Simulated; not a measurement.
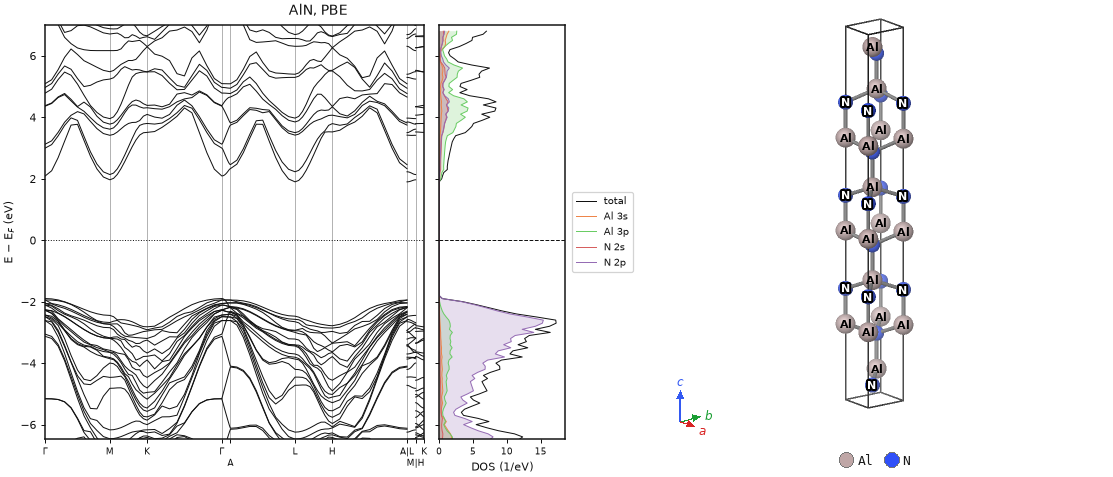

Describe the figure.

Band structure and density of states of AlN, space group P3m1 (No. 156), 16 atoms in the cell, beside the structure. DFT PBE, scalar-relativistic, plane waves, PAW, no spin polarisation, 12×12×2 k mesh, Gaussian smearing of 0.02 eV. Energies are counted from the Fermi level. The partial curves are projected on Löwdin-orthogonalised atomic shells.

The material is gapped. The gap along this path is 3.80 eV and indirect, from the valence-band top at Γ to the conduction-band bottom at L; the smallest direct gap is 3.99 eV, at Γ. The top valence level at Γ is a single band, not degenerate (spin aside). The next level lies only 0.05 eV lower. The top valence band spans 0.9 eV and the lowest conduction band 2.4 eV. The direct gaps are 6.31 eV at H, 4.37 eV at L and 4.27 eV at A.

The structure is an invented one, so it need not be a known or stable phase.

A run of the PBE single point behind this (16 atoms in its input) needed 65 s (wall time) on 4 threads of Arm Neoverse V1, with a peak memory of 1.1 GiB. The host was shared, and the program was a development build.
